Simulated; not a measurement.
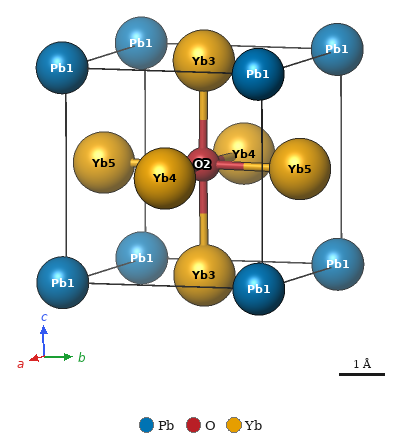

The input geometry of the first run (ball-and-stick view of the cell of the calculation, set on other vectors, seen slightly off an axis; atoms are numbered from 1 in the order of the input).

# Two runs on Yb$_{3}$PbO

System: Yb$_{3}$PbO (5 atoms in the cell).
Method of the first run: DFT, PBE, plane waves, PAW, Ueff = 6 eV on Yb f, spin-polarised.

The structure is a deliberately distorted cell. Text and figures count atoms from 1; the logs count them from 0 in places.

The input, the first run:
```yaml
crystal:
  lattice:
    - [4.911274, 0.018238, -0.054936]
    - [0.018238, 4.80417, -0.105632]
    - [-0.054936, -0.105632, 4.875128]
  atoms:
    - { symbol: Pb, position: [0.999485, 0.989348, 0.985444] }
    - { symbol: O, position: [0.492517, 0.500869, 0.495823] }
    - { symbol: Yb, position: [0.009744, 0.503486, 0.500951] }
    - { symbol: Yb, position: [0.500666, 0.004775, 0.501822] }
    - { symbol: Yb, position: [0.498705, 0.496147, 0.992813] }
kpoints:
  mp_grid: { grid: [4, 4, 4], shift: [0.0, 0.0, 0.5] }
magnetization:
  spin_polarized: true
scf:
  occupations: { method: fermi_dirac }
hamiltonian:
  pseudopotentials: { kind: paw }
  xc: pbe
  hubbard: { sites: [{ species: Yb, l: f, u_eff: 6.0 }], double_counting: fll }
basis:
  ecutwfc: 420
output:
  forces: true
  stress: true
  eigenvalues: true
  write_density: true
  write_potential: true
  elf: true
  volumetric_format: npy
```

Command:
```bash
dft run input.yaml --threads 1 --pin off --max-ram 2560MiB --backend cpu --events-out ev --progress --plain --runs-dir out
```

Hardware: 1 thread of Intel Xeon (Granite Rapids), 64 GiB of memory available, shared host.

Output, shortened to warnings, some set-up lines, iterations and results (the first run):
```
Basis set: ecut = 420 eV, 2245 PW (Γ), exchange–correlation on 72×72×72 points (8 copies of the dense FFT grid, shifted against one another)
Symmetry: 1 space group operations
k-points: 32 of 64 (time reversal used)
Initial density: superposition of atomic densities (chi_scale 0.1, normalization cell, long waves kept (reshape's long-wave potential 0.12 eV rms))
[...]
SCF iter   1: F=—  HF=-53862.433800 eV  |F-HF|=—  |Δ(HF+E_count)|=         —  Δρ=4.86e-2 (↑4.86e-2 ↓4.82e-2)  dr2=4.11e0  dr2_m=2.05e0  M=-0.196 μB ∫|m|=0.441 μB  β_m=0.30  …
SCF iter   2: F=—  HF=-53862.289830 eV  |F-HF|=—  |Δ(HF+E_count)|=   1.44e-1  Δρ=3.81e-2 (↑3.81e-2 ↓3.29e-2)  dr2=2.28e0  dr2_m=1.13e0  M=-0.226 μB ∫|m|=0.554 μB  β_m=0.61  …
SCF iter   3: F=—  HF=-53863.742058 eV  |F-HF|=—  |Δ(HF+E_count)|=    1.45e0  Δρ=2.84e-2 (↑2.84e-2 ↓2.12e-2)  dr2=2.14e0  dr2_m=2.15e-2  M=-0.047 μB ∫|m|=0.290 μB  β_m=0.47  …
SCF iter   4: F=—  HF=-53862.410607 eV  |F-HF|=—  |Δ(HF+E_count)|=    1.33e0  Δρ=1.33e-2 (↑1.33e-2 ↓4.65e-3)  dr2=3.02e-1  dr2_m=2.74e-2  M=-0.026 μB ∫|m|=0.292 μB  β_m=0.59  …
SCF iter   5: F=—  HF=-53862.601564 eV  |F-HF|=—  |Δ(HF+E_count)|=   1.91e-1  Δρ=7.58e-3 (↑7.58e-3 ↓2.68e-3)  dr2=1.14e-1  dr2_m=1.29e-2  M=-0.008 μB ∫|m|=0.172 μB  β_m=0.80  …
[... 13 lines ...]
SCF iter   8: F=—  HF=-53862.662661 eV  |F-HF|=—  |Δ(HF+E_count)|=   5.85e-6  Δρ=2.52e-5 (↑2.51e-5 ↓2.52e-5)  dr2=3.88e-6  dr2_m=1.54e-11  M=-0.000 μB ∫|m|=0.000 μB  β_m=0.79 …
SCF iter   9: F=—  HF=-53862.662660 eV  |F-HF|=—  |Δ(HF+E_count)|=   1.05e-6  Δρ=4.58e-6 (↑4.54e-6 ↓4.58e-6)  dr2=1.91e-7  dr2_m=1.11e-11  M=-0.000 μB ∫|m|=0.000 μB  β_m=0.90 …
SCF iter  10: F=—  HF=-53862.662660 eV  |F-HF|=—  |Δ(HF+E_count)|=   2.86e-8  Δρ=3.59e-6 (↑3.58e-6 ↓3.59e-6)  dr2=5.27e-8  dr2_m=1.06e-12  M=0.000 μB ∫|m|=0.000 μB  β_m=0.68  …
SCF iter  11: F=-53862.662660 eV  HF=-53862.662660 eV  |F-HF|=5.65e-8  |Δ(HF+E_count)|=   3.27e-8  Δρ=2.64e-6 (↑2.64e-6 ↓2.63e-6)  dr2=2.97e-8  dr2_m=6.47e-12  M=-0.000 μB …
SCF 1 converged in 11 iterations: F = -53862.662660 eV  dr2 = 2.97e-8
SCF converged after 22 iterations (11 of them in the search for the orbital order of the open f shells)
Magnetization: -0.0000 μB (46.0000 up, 46.0000 down)
Absolute magnetization: 0.0000 μB (∫|ρ↑−ρ↓|, with the PAW one-centre terms)
Spin contamination: 0.0000 ħ² per cell (⟨S²⟩ above its minimum at these occupations)
Per-site moments (μB) at R_I (Å): [(2.546953259279466e-7, 1.3403068550503505), (2.40466635991079e-7, 0.9783758799593694), (1.0185496524604738e-8, 0.9783758799593694), (-1.0071776439907574e-8, 0.9839710848660838), (-1.4976011017143281e-9, 0.9999879472895156)]
Free energy (F): -53862.662660 eV
Harris-Foulkes:  -53862.662660 eV  (|F-HF|=5.65e-8)
Internal energy: -53862.648247 eV  (E = F + TS)
E sigma→0 (E₀):  -53862.655453 eV
Entropy (-TS):   -0.014413 eV (-2.883 meV/atom)
Fermi energy:    13.708343 eV
--- Per-component energies (eV) ---
  E_band       = 201.952450
  E_kinetic    = 1531.710882
  E_local      = -19165.011550  (includes V_loc(G=0)·N_el)
  E_nonlocal   = 2084.978810
  E_hartree    = 8388.602036
  E_xc         = -783.624743
  E_vxc        = -836.322090  (∫ρ·V_xc dr)
  E_hubbard    = 0.487119  (on-site DFT+U / exact-exchange correction)
  E_vhub       = -124.536214  (the Hubbard potential's part of the band-sum identity)
  E_paw        = -32653.181396  (= ΣΔE_a)
  E_vpaw       = -66.084801  (= ΣTr[D̂ρ^β])
  E_aug_tail   = 0.002479  (compensation charges beyond the density's cutoff)
  E_ewald      = -13266.611884
  E_smearing   = -0.014413  (= −TS)
  E_closure    = 0.000000  (closes the sum)
  Σ components = -53862.662660   (vs F -53862.662660, Δ=0.00e0)
--- Forces (eV/Å), atoms counted from 1 ---
  atom   1  Pb     0.00887704     0.22459281     0.26737163
  atom   2  O      0.19507174    -0.00569269    -0.02868380
  atom   3  Yb    -0.37801028    -0.09639948    -0.25400879
  atom   4  Yb     0.06299506    -0.21350280    -0.22102954
  atom   5  Yb     0.11107052     0.09100357     0.23635204
  max |Σ_I F_I| component: 4.08e-6 eV/Å
--- Stress (GPa, compression-positive) ---
        1.568904      -0.371588       1.044776
       -0.371588       3.037841       2.228634
        1.044776       2.228634       1.933152
  P = ⅓ Tr σ = 2.1800 GPa (21.800 kbar)
Occupation matrices written to [file]
```

For the second run the input was changed thus:
```diff
-  hubbard: { sites: [{ species: Yb, l: f, u_eff: 6.0 }], double_counting: fll }
+  hubbard:
+    projectors: all-electron-ortho-atomic
+    sites: [{ species: Yb, l: f, u_eff: 3.57 }]
```

How does the second run compare with the first run?

The total energies belong to different models, so their difference says nothing on which is more stable or more accurate. The pressure goes from 2.18 to 1.34 GPa.

Output, shortened to warnings, some set-up lines, iterations and results (the second run):
```
Basis set: ecut = 420 eV, 2245 PW (Γ), exchange–correlation on 72×72×72 points (8 copies of the dense FFT grid, shifted against one another)
Symmetry: 1 space group operations
k-points: 32 of 64 (time reversal used)
Initial density: superposition of atomic densities (chi_scale 0.1, normalization cell, long waves kept (reshape's long-wave potential 0.12 eV rms))
[...]
SCF iter   1: F=—  HF=-53863.506556 eV  |F-HF|=—  |Δ(HF+E_count)|=         —  Δρ=7.71e-2 (↑7.71e-2 ↓4.46e-2)  dr2=6.34e0  dr2_m=3.42e0  M=-0.573 μB ∫|m|=0.947 μB  β_m=0.30  …
SCF iter   2: F=—  HF=-53862.930164 eV  |F-HF|=—  |Δ(HF+E_count)|=   5.76e-1  Δρ=4.05e-2 (↑4.05e-2 ↓3.67e-2)  dr2=3.21e0  dr2_m=1.22e0  M=-0.385 μB ∫|m|=0.700 μB  β_m=0.42  …
SCF iter   3: F=—  HF=-53862.985226 eV  |F-HF|=—  |Δ(HF+E_count)|=   5.51e-2  Δρ=2.09e-2 (↑1.53e-2 ↓2.09e-2)  dr2=1.43e0  dr2_m=2.16e-1  M=-0.214 μB ∫|m|=0.481 μB  β_m=0.51  …
SCF iter   4: F=—  HF=-53862.884879 eV  |F-HF|=—  |Δ(HF+E_count)|=   1.00e-1  Δρ=9.09e-3 (↑9.09e-3 ↓6.96e-3)  dr2=6.15e-1  dr2_m=1.80e-2  M=-0.182 μB ∫|m|=0.482 μB  β_m=0.51  …
SCF iter   5: F=—  HF=-53862.847165 eV  |F-HF|=—  |Δ(HF+E_count)|=   3.77e-2  Δρ=1.32e-2 (↑1.32e-2 ↓6.02e-3)  dr2=3.96e-1  dr2_m=2.20e-2  M=-0.084 μB ∫|m|=0.310 μB  β_m=0.46  …
[... 14 lines ...]
SCF iter   7: F=—  HF=-53862.912541 eV  |F-HF|=—  |Δ(HF+E_count)|=   6.11e-7  Δρ=2.78e-5 (↑2.75e-5 ↓2.78e-5)  dr2=6.11e-6  dr2_m=2.15e-10  M=0.000 μB ∫|m|=0.000 μB  β_m=0.61  …
SCF iter   8: F=—  HF=-53862.912540 eV  |F-HF|=—  |Δ(HF+E_count)|=   1.38e-6  Δρ=2.53e-5 (↑2.47e-5 ↓2.53e-5)  dr2=3.07e-6  dr2_m=2.87e-10  M=0.000 μB ∫|m|=0.000 μB  β_m=0.49  …
SCF iter   9: F=—  HF=-53862.912539 eV  |F-HF|=—  |Δ(HF+E_count)|=   9.83e-7  Δρ=5.98e-6 (↑5.98e-6 ↓5.85e-6)  dr2=2.95e-7  dr2_m=4.59e-11  M=0.000 μB ∫|m|=0.000 μB  β_m=0.75  …
SCF iter  10: F=-53862.912539 eV  HF=-53862.912539 eV  |F-HF|=4.66e-8  |Δ(HF+E_count)|=   1.50e-7  Δρ=2.92e-6 (↑2.92e-6 ↓2.90e-6)  dr2=5.83e-8  dr2_m=1.08e-11  M=-0.000 μB …
SCF 1 converged in 10 iterations: F = -53862.912539 eV  dr2 = 5.83e-8
SCF converged after 23 iterations (13 of them in the search for the orbital order of the open f shells)
Magnetization: -0.0000 μB (46.0000 up, 46.0000 down)
Absolute magnetization: 0.0000 μB (∫|ρ↑−ρ↓|, with the PAW one-centre terms)
Spin contamination: 0.0000 ħ² per cell (⟨S²⟩ above its minimum at these occupations)
Per-site moments (μB) at R_I (Å): [(6.077713139450844e-7, 1.3403068550503505), (3.6512162054164626e-7, 0.9783758799593694), (1.6815782285974536e-7, 0.9783758799593694), (2.020613652638289e-7, 0.9839710848660838), (1.7017802683487182e-7, 0.9999879472895156)]
Free energy (F): -53862.912539 eV
Harris-Foulkes:  -53862.912539 eV  (|F-HF|=4.66e-8)
Internal energy: -53862.893822 eV  (E = F + TS)
E sigma→0 (E₀):  -53862.903180 eV
Entropy (-TS):   -0.018717 eV (-3.743 meV/atom)
Fermi energy:    13.765658 eV
--- Per-component energies (eV) ---
  E_band       = 237.706305
  E_kinetic    = 1533.750340
  E_local      = -19143.721188  (includes V_loc(G=0)·N_el)
  E_nonlocal   = 2074.993345
  E_hartree    = 8370.428163
  E_xc         = -784.786783
  E_vxc        = -837.832363  (∫ρ·V_xc dr)
  E_hubbard    = 0.465532  (on-site DFT+U / exact-exchange correction)
  E_vhub       = -73.569579  (the Hubbard potential's part of the band-sum identity)
  E_paw        = -32647.413825  (= ΣΔE_a)
  E_vpaw       = -56.771041  (= ΣTr[D̂ρ^β])
  E_aug_tail   = 0.002478  (compensation charges beyond the density's cutoff)
  E_ewald      = -13266.611884
  E_smearing   = -0.018717  (= −TS)
  E_closure    = -0.000000  (closes the sum)
  Σ components = -53862.912539   (vs F -53862.912539, Δ=0.00e0)
--- Forces (eV/Å), atoms counted from 1 ---
  atom   1  Pb     0.00826502     0.22874194     0.26452922
  atom   2  O      0.18087877    -0.00948545    -0.02622601
  atom   3  Yb    -0.35678002    -0.09894574    -0.24822271
  atom   4  Yb     0.05975170    -0.20570360    -0.21612905
  atom   5  Yb     0.10788846     0.08538450     0.22603293
  max |Σ_I F_I| component: 1.56e-5 eV/Å
--- Stress (GPa, compression-positive) ---
        0.748060      -0.353369       1.011450
       -0.353369       2.193174       2.170564
        1.011450       2.170564       1.077682
  P = ⅓ Tr σ = 1.3396 GPa (13.396 kbar)
Occupation matrices written to [file]
```

The two runs side by side:

| quantity | the first run | the second run |
| --- | --- | --- |
| outcome | converged | converged |
| free energy per atom (eV) | −10772.5325 | −10772.5825 |
| energy per atom, smearing taken to zero (eV) | −10772.5311 | −10772.5806 |
| net moment of the cell (μB) | 0.00 | 0.00 |
| absolute moment of the cell (μB) | 0.00 | 0.00 |
| pressure (GPa) | 2.18 | 1.34 |
| largest force (eV/Å) | 0.466 | 0.446 |
| irreducible k-points | 32 | 32 |
| plane waves at Γ | 2245 | 2245 |
| wall time (shared host) | 2.8 min | 2.7 min |

For both runs: DFT+U on an f shell has many self-consistent states, and spin–orbit coupling is left out here.
